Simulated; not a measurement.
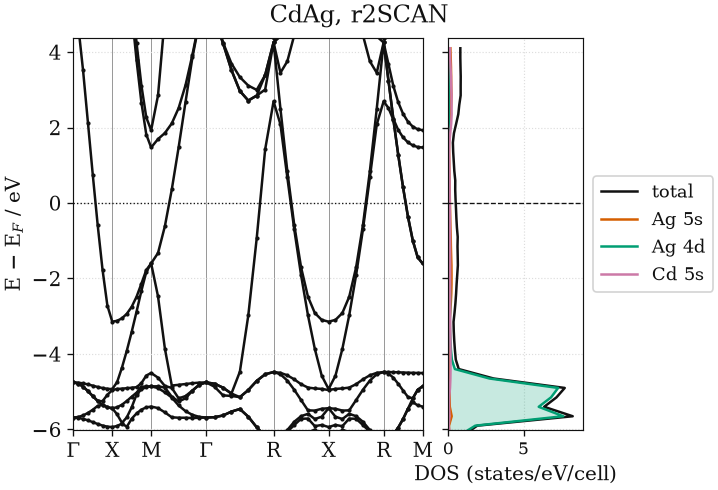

Simulated data, not a measurement (program: the program).

Band structure and density of states. Energies are counted from the Fermi level. The path runs straight from each named point to the next. The partial curves are projected on Löwdin-orthogonalised atomic shells; they sum to less than the total at higher energies, where shells without a projector contribute.

What lattice type does the k path imply?

Answer. A simple cubic lattice: the path Γ–X–M–Γ–R–X–R–M runs through the special points of its Brillouin zone.

Input of the run:

```
crystal:
  lattice:
    - [3.318146, 0.0, 0.0]
    - [0.0, 3.318146, 0.0]
    - [0.0, 0.0, 3.318146]
  atoms:
    - { symbol: Cd, position: [0.5, 0.5, 0.5] }
    - { symbol: Ag, position: [0.0, 0.0, 0.0] }
  symmetry: { tolerance: 0.0003 }
kpoints:
  mp_grid: { grid: [10, 10, 10], shift: [0, 0, 0] }
  band_path:
    path:
      - [0.0, 0.0, 0.0]
      - [0.0, 0.5, 0.0]
      - [0.5, 0.5, 0.0]
      - [0.0, 0.0, 0.0]
      - [0.5, 0.5, 0.5]
      - [0.0, 0.5, 0.0]
      - [0.5, 0.5, 0.5]
      - [0.5, 0.5, 0.0]
    npoints: 8
magnetization:
  spin_polarized: false
scf:
  occupations: { method: fermi_dirac }
  lower_state_search: "off"
  max_iter: 200
hamiltonian:
  pseudopotentials: { kind: paw }
  xc: r2scan
basis:
  ecutwfc: 500
  fft_grid_basis: typed
output:
  forces: true
  stress: true
  eigenvalues: true
  bader: true
  populations: true
  elf: true
  write_potential: true
  volumetric_format: npy
  dos:
    e_range: [-12, 8]
    de: 0.05
    projected: { site_lists: { Ag: [Ag], Cd: [Cd] } }
checkpoint:
  read: saved_state
```

Metal, semiconductor or insulator?

Answer. A metal: 2 bands cross the Fermi level along this path.

What is the density of states at the Fermi level?

Answer. The density of states at the Fermi level is about 0.49 per eV and cell (mean within 0.25 eV), or 0.25 per atom.

The structure was built from a prototype or by substitution, so it need not be a known phase.

Timing: the run behind this (2 atoms in its input) took 15 s (wall time) on one thread (processor not recorded). The program was a development build.
